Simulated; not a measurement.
System: HfPbO₃, space group Pm-3m (No. 221) (cell built by us, not taken from a database).

Input of the run:
```
crystal:
  lattice:
    - [4.1319958855, 0.0, 0.0]
    - [0.0, 4.1319958855, 0.0]
    - [0.0, 0.0, 4.1319958855]
  atoms:
    - { symbol: Pb, position: [0.0, 0.0, 0.0] }
    - { symbol: Hf, position: [0.5, 0.5, 0.5] }
    - { symbol: O, position: [0.5, 0.5, 0.0] }
    - { symbol: O, position: [0.5, 0.0, 0.5] }
    - { symbol: O, position: [0.0, 0.5, 0.5] }
kpoints:
  mp_grid: { grid: [6, 6, 6] }
hamiltonian:
  xc: r2scan
scf:
  occupations: { method: fixed }
dielectric: {}
```

Command:
```bash
dft run input.yaml --threads 2 --pin off --max-ram 20275MiB --backend cpu --events-out ev --progress --plain --runs-dir out
```

Calculation: Born effective charges by linear response at the zone centre, in units of the proton charge, Cartesian axes of the given cell; DFT, r2SCAN, plane waves, PAW. Level: r2SCAN, no spin polarisation.

periodic directions 3; potentials PAW; wave cutoff 500 eV; k mesh 6×6×6.

Describe the result: the mean Born effective charge of each atom. The cases: Pb; Hf; O 1; O 2; O 3.

The largest in size is that of Hf, 5.65 e, and the charges add up to 0.00 e. O 1, O 2 and O 3 are equally anisotropic; for O 1: its diagonal components run from −4.55 to −2.49 e.

```json
{"atom": "Pb", "mean Born effective charge (e)": "3.89", "Born charge xx (e)": "3.888", "Born charge zz (e)": "3.888"}
{"atom": "Hf", "mean Born effective charge (e)": "5.65", "Born charge xx (e)": "5.646", "Born charge zz (e)": "5.646"}
{"atom": "O 1", "mean Born effective charge (e)": "-3.18", "Born charge xx (e)": "-2.492", "Born charge zz (e)": "-4.549"}
{"atom": "O 2", "mean Born effective charge (e)": "-3.18", "Born charge xx (e)": "-2.492", "Born charge zz (e)": "-2.492"}
{"atom": "O 3", "mean Born effective charge (e)": "-3.18", "Born charge xx (e)": "-4.549", "Born charge zz (e)": "-2.492"}
```

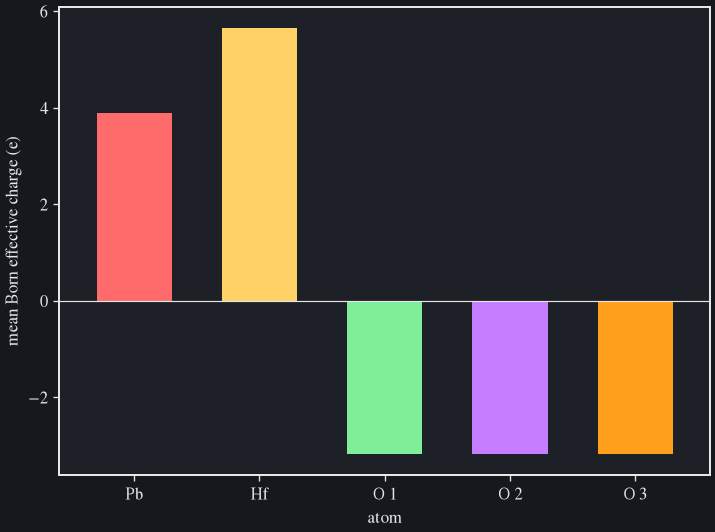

A run of the calculation behind this (5 atoms in its input) took 48 s on 2 threads of AMD EPYC 7R13 (Zen 3), with a peak memory of 1.3 GiB. The host was shared, and the program was a development build.
